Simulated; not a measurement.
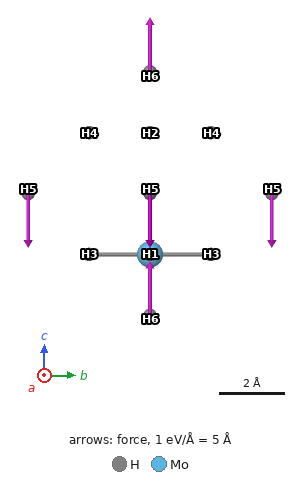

Starting geometry of crystalline MoH6 (a generated structure, set up in P4/mmm) (coarse preliminary run) with the computed forces as purple arrows. The picture is a ball-and-stick view of the atoms within 4.2 Å of the atom that moves most (axes of the cell of the calculation), seen along the a axis.

Method: DFT PBE, scalar-relativistic, plane waves, PAW. Settings: plane-wave cutoff 420 eV; k-point mesh 4 × 4 × 2; occupations gaussian; smearing width 0.1 eV; no spin polarisation; cell and atoms relaxed; force threshold 0.04 eV/Å; at most 70 steps.

What follows when this structure is relaxed?

It isn't relaxed: the largest force vector, on H atoms, is 0.34 eV/Å. Measured relative to the changing cell, the final displacements run against the starting forces (cosine between the two patterns −1.00). The largest moves relative to the cell, 0.65 Å, are those of H atoms. Mo stays in place. The drawn cell changes as follows: a = b 3.789 → 3.454 Å (−8.9 %), c 7.579 → 4.435 Å (−41.5 %); the volume changes by −51.4 %. Among the contacts that change: H–H 3.789 → 0.911 Å, H–Mo 1.895 → 1.727 Å, H–Mo 1.895 → 1.762 Å. The space group stays P4/mmm (No. 123). After 12 accepted moves (14 points after the start) the energy has fallen by 2.995 eV per cell of the calculation. Largest force component: 0.34 eV/Å at the start, 0.0024 eV/Å at the end. The pressure goes from −8.41 to −0.14 GPa. The line search rejected the trial step at point 10 of the run, counted from 0. At 1 point the geometry stayed and the basis and grid were re-selected for the new cell (energy shift of 12.3 meV per cell of the calculation at most each time).

Limits of the set-up: the k-point mesh may be coarse for a cell with partly filled bands.

The PBE cell relaxation behind this (7 atoms in its input) needed 22 s of wall time on one thread of Arm Neoverse V2, with a peak memory of 0.33 GiB. Launch command: `dft run input.yaml --threads 1 --pin off --max-ram 2048MiB --backend cpu --events-out ev --progress --plain --runs-dir out`. The host was shared, and the program was a development build.
